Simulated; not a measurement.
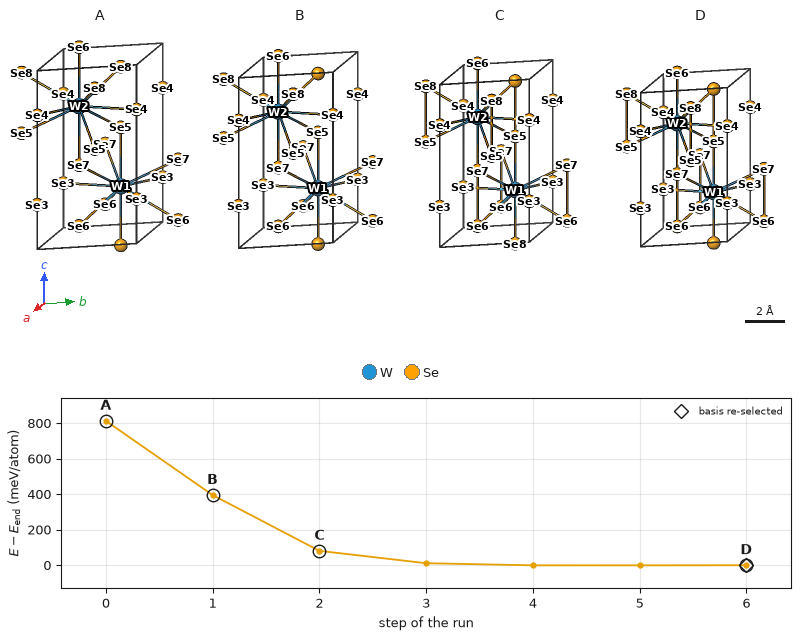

Frames of a relaxation of a crystal of WSe3 (a generated structure, set up in P6_3/mmc) (coarse preliminary run), marked on the history of the run. Style: ball-and-stick. Shown: the cell of the calculation, slightly off an axis.

These are results of DFT PBE, scalar-relativistic, plane waves, PAW, not measurements. (plane-wave cutoff 420 eV; k-point mesh 6 × 6 × 2; occupations gaussian; smearing width 0.1 eV; collinear spin; cell and atoms relaxed; force threshold 0.04 eV/Å; at most 70 steps)

Describe the path.

Answer. The largest moves relative to the cell, 0.005 Å, are those of Se5, Se6, Se7 and Se8. Se5 goes along −c. W stays in place. The drawn cell changes as follows: a = b 5.305 → 4.646 Å (−12.4 %), c 9.451 → 8.139 Å (−13.9 %); the volume changes by −33.9 %. Some distances before and after: Se5–Se7 3.418 → 2.979 Å, W1–Se5 3.121 → 2.682 Å, W1–Se6 3.458 → 3.020 Å, Se3–Se6 3.458 → 3.020 Å. The space group stays P6_3/mmc (No. 194). The energy falls by 813 meV per atom in 5 accepted moves (6 points after the start). Largest force component: 0.26 eV/Å at the start, 0.00027 eV/Å at the end. The pressure goes from −16.78 to −0.06 GPa. At 1 point the geometry stayed and the basis and grid were re-selected for the new cell (energy shift of 0.7 meV per atom at most each time). Energy changes below include the shifts from bases selected anew. From step 0 to 1: Se atoms move most (0.02 Å), volume −13.6 %, energy −418 meV per atom. From step 1 to 2: Se atoms move most (0.02 Å), volume −14.3 %, energy −314 meV per atom. From step 2 to 6: volume −10.8 %, energy −81.1 meV per atom.

The PBE cell relaxation behind this (8 atoms in its input) took 3.1 min of wall time on one thread of Arm Neoverse V2, with a peak memory of 0.75 GiB. The command was `dft run input.yaml --threads 1 --pin off --max-ram 2560MiB --backend cpu --events-out ev --progress --plain --runs-dir out`. The host was shared with other jobs. The program was a development build.
